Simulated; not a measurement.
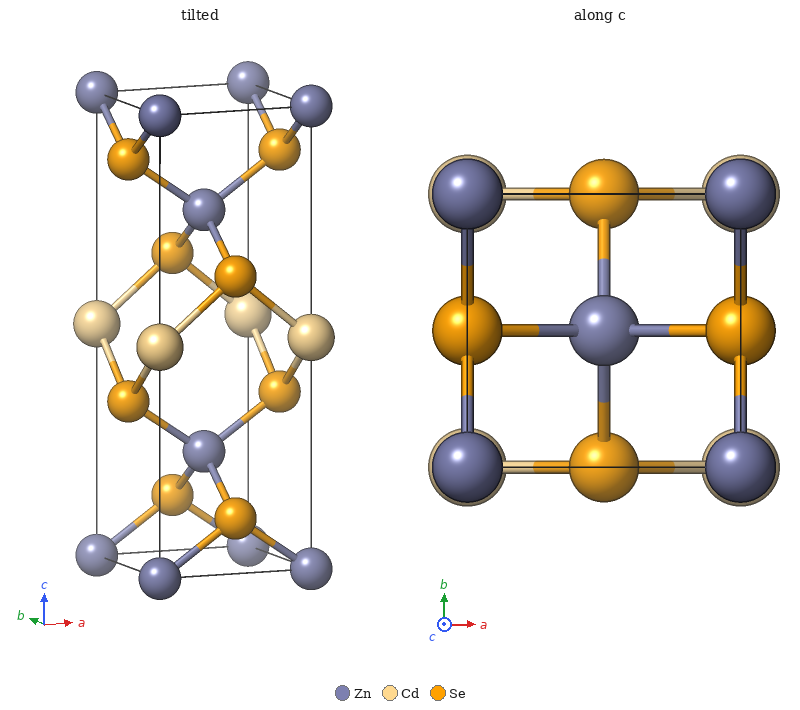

The figure gives a ball-and-stick picture of the atoms, viewed slightly off an axis and along the c axis. The edges of the conventional unit cell are marked. Cell: a = 4.12 Å, b = 4.12 Å, c = 11.78 Å, α = 90.00°, β = 90.00°, γ = 90.00°.

Starting structure: a structure type filled with these elements by a generator (whether the compound takes this form wasn't checked). Earlier steps of the study may have refined or changed the cell and positions. It went into a calculation with the program.

> Summary of the structure:

Its composition is Zn3CdSe4. The symmetry is that of P-4m2 (No. 115), on a primitive tetragonal lattice. In the cell are 3 Zn, 1 Cd, 4 Se, which makes 1 formula unit. About every Zn there are four Se in a tetrahedral arrangement at about 2.5 Å. Cd is surrounded by four Se in a distorted tetrahedral arrangement at about 2.7 Å. Se takes two kinds of site: 2g with four Zn in a tetrahedral arrangement at about 2.5 Å; 2g with two Zn and two Cd in a distorted tetrahedral arrangement (about 2.5 Å to Zn, 2.7 Å to Cd). The bonds build a three-dimensional framework.

Theory: DFT PBE, scalar-relativistic, plane waves, PAW. Numerical settings: wavefunction cutoff 420 eV, Brillouin-zone sampling on an 8×8×4 mesh, Gaussian smearing of 0.02 eV, no spin polarisation.

> How large a gap does the method give, if there is one?

A semiconductor at this level, with a gap of 0.89 eV, direct.

> Predict the Bader charges.

Zn +0.75 e; Cd +0.71 e; Se -0.74 e.

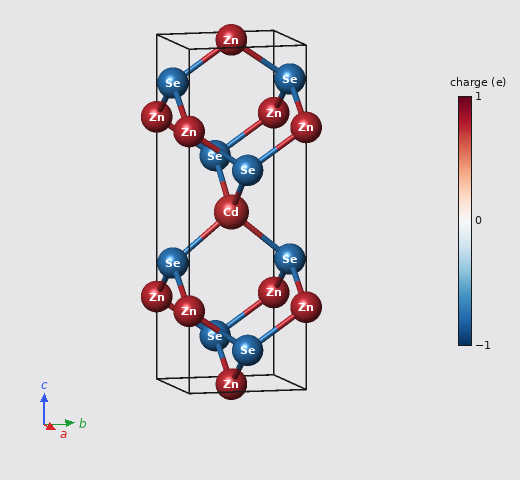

The atoms coloured by those charges. The run's cell of 8 atoms is drawn, so axes and origin can differ from the first picture.

> Is this the optimised geometry for these settings?

Yes. The largest force is 0.01 eV/Å. The pressure is 0.0 GPa, close to zero.

Run time: the PBE single point behind this (8 atoms in its input) took 8.7 min (wall time) on one thread of Arm Neoverse V2, with a peak memory of 1.3 GiB. Command: `dft run input.yaml --threads 1 --pin off --max-ram 2560MiB --backend cpu --events-out ev --progress --plain --runs-dir out`. The host was shared, so the time is rough. The program was a development build.
